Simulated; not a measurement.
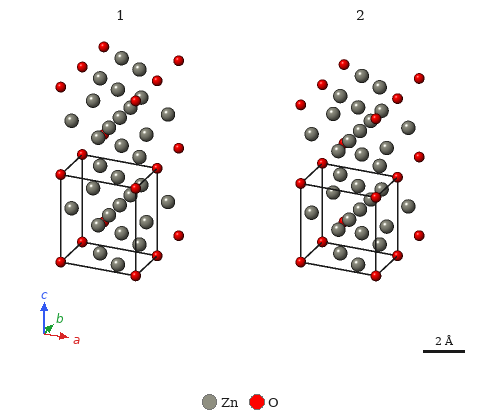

Two geometries of solid Zn5O (a generated structure, set up in P6/mmm) (coarse preliminary run), drawn at one scale. One is the start of a relaxation, the other its converged end. Style: ball-and-stick. Shown: the cell of the calculation, repeated 1 × 2 × 2 with one cell outlined, slightly off an axis.

The calculation used an electronic-structure code, DFT PBE, scalar-relativistic, plane waves, PAW. Set-up: plane-wave cutoff 420 eV; k-point mesh 6 × 6 × 4; occupations gaussian; smearing width 0.1 eV; collinear spin; cell and atoms relaxed; force threshold 0.04 eV/Å; at most 70 steps.

**Which one is relaxed?**

Structure 1 is the relaxed one. The energy falls by 0.434 eV per cell of the calculation in 5 accepted moves (7 points after the start). All forces vanish by symmetry, so only the cell relaxes. Pressure: 10.08 GPa at the start and 0.03 GPa at the end. At 2 points the geometry stayed and the basis and grid were re-selected for the new cell (energy shift of 29.0 meV per cell of the calculation at most each time). No atom moves by more than 0.005 Å relative to the cell. Cell: a = b 5.019 → 5.000 Å (−0.4 %), c 3.967 → 4.416 Å (+11.3 %). Volume +10.5 %. The space group stays P6/mmm (No. 191).

Limits of the set-up: the k-point mesh may be coarse for a cell with partly filled bands; without a dispersion correction the spacing of layers or molecules that only dispersion holds together is unreliable.

Cost: the PBE cell relaxation behind this (6 atoms in its input) took 3.5 min (wall time) on one thread of Intel Xeon at 2.5 GHz (Skylake/Cascade Lake), with a peak memory of 0.48 GiB. Launch command: `dft run input.yaml --threads 1 --pin off --max-ram 2560MiB --backend cpu --events-out ev --progress --plain --runs-dir out`. The host was shared with other jobs. The program was a development build.
